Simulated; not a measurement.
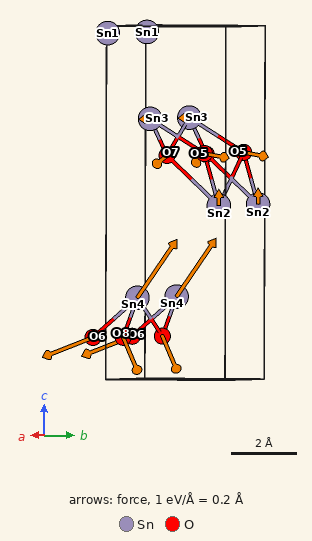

Starting geometry of solid SnO (a generated structure, set up in P1) with the computed forces as orange arrows. The picture is a ball-and-stick view of the cell of the calculation, repeated 2 × 1 × 1 with one cell outlined, seen from a free direction.

The start is a swapped structure.

All numbers below come from DFT, PAW plane waves, r2SCAN.

Input file:
```yaml
crystal:
  lattice:
    - [2.44963826, 2.82256435, 0.01533959]
    - [2.48293132, -2.85166671, 0.00633759]
    - [-0.04821014, -0.01750064, -10.98945042]
  atoms:
    - { symbol: Sn, position: [0.019661, 0.016, 0.9803] }
    - { symbol: Sn, position: [0.040263, 0.95791, 0.494129] }
    - { symbol: Sn, position: [0.502146, 0.531558, 0.740535] }
    - { symbol: Sn, position: [0.568288, 0.450853, 0.234158] }
    - { symbol: O, position: [0.434359, 0.965474, 0.643006] }
    - { symbol: O, position: [0.627721, 0.099257, 0.121329] }
    - { symbol: O, position: [0.055623, 0.527549, 0.635303] }
    - { symbol: O, position: [0.911138, 0.445238, 0.123445] }
kpoints:
  mp_grid: { grid: [5, 5, 2], shift: [0.0, 0.5, 0.0] }
magnetization:
  spin_polarized: false
scf:
  occupations: { method: fermi_dirac }
  lower_state_search: "off"
hamiltonian:
  pseudopotentials: { kind: paw }
  xc: r2scan
basis:
  ecutwfc: 500
  fft_grid_basis: typed
relax:
  max_steps: 80
  cell: { p_target: 0.0 }
  f_tol: 0.03
output:
  forces: true
  stress: true
  eigenvalues: true
  bader: false
  populations: true
  elf: true
  write_potential: true
  volumetric_format: npy
  dos:
    e_range: [-12, 8]
    de: 0.05
    projected: { site_lists: { O: [O], Sn: [Sn] } }
  write_density: true
checkpoint:
  read: saved_state
```

Command:
```bash
dft run input.yaml --threads 2 --pin off --max-ram 3584MiB --backend cpu --events-out ev --progress --plain --runs-dir out
```

Q: Is this structure relaxed? If not, where do the atoms go?

A: It isn't relaxed: the largest force vector, on O8, is 13.61 eV/Å. The final displacements follow the starting forces only in part (cosine between the two patterns 0.77). After 9 accepted moves (11 points after the start) the energy has fallen by 10.145 eV per cell of the calculation. The largest force component goes from 12 to 0.00052 eV/Å. The pressure goes from 13.03 to 0.00 GPa. The SCF was repeated twice at an unchanged geometry on a basis and grid sized afresh for the cell, which shifted the energy by 2.1 meV per cell of the calculation at most. The atom that moves furthest relative to the cell is O6 (0.56 Å along [−1 −1 0]). By element the largest moves are O 0.56 Å, Sn 0.26 Å. The volume changes by −7.0 %, with a 3.737 → 3.803 Å (+1.8 %), b 3.781 → 3.811 Å (+0.8 %), c 10.990 → 9.868 Å (−10.2 %), α 90.2° → 90.0°, β 90.5° → 90.0°, γ 98.0° → 90.0°. Among the contacts that change: O6–O8 1.564 → 2.692 Å, Sn2–O5 2.808 → 2.222 Å, Sn4–O6 2.733 → 2.223 Å, Sn1–O6 2.721 → 2.222 Å. New near contacts form: Sn4–O6 (2.73 → 2.22 Å). Bond angles that change, for instance: Sn1–O6–Sn4 136.7° → 105.5°, Sn1–O8–Sn4 132.0° → 105.5°, Sn2–O5–Sn3 123.2° → 105.5°. The space group (tolerance 0.01 Å) goes from P1 (No. 1) to P4/nmm (No. 129). The run took 6 min on 2 threads of Arm Neoverse V2, on a shared host, peak memory 0.71 GiB.
